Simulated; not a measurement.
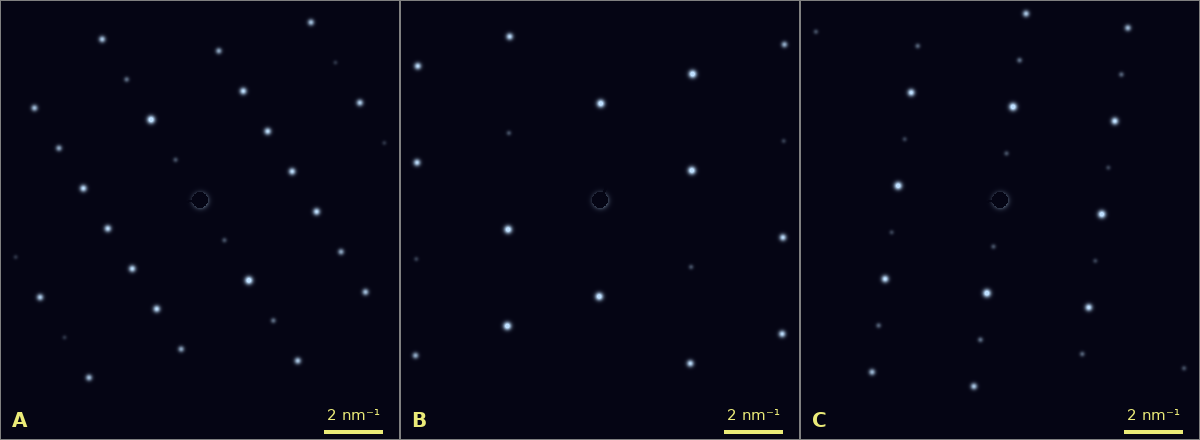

The patterns are kinematic simulations for 200 kV electrons (no multiple scattering; isotropic B = 0.5 Å²).

All three come from Tl, space group Fmmm (No. 69), a = 3.65 Å, b = 5.56 Å, c = 12.15 Å. Structure: coordinates from a relaxation with the program, DFT r2SCAN, scalar-relativistic, plane waves, PAW; the starting structure was generated, so it need not be a known form of this composition.

Assign the zone axes [011], [100], [110] to A, B and C.

A is [110]: centred rectangular net of 0 0 2 (weak) at d = 6.07 Å and 1 -1 1 at d = 2.96 Å, at 75.9°. B is [011]: centred rectangular net of 1 -1 1 at d = 2.96 Å and 1 1 -1 at d = 2.96 Å, at 71.7°. C is [100]: rectangular net of 0 0 2 (weak) at d = 6.07 Å and 0 2 0 at d = 2.78 Å, at 90.0°.

Run time: the r2SCAN cell relaxation behind this (2 atoms in its input) took 4.4 min on 4 threads (processor not recorded). The program was a development build.
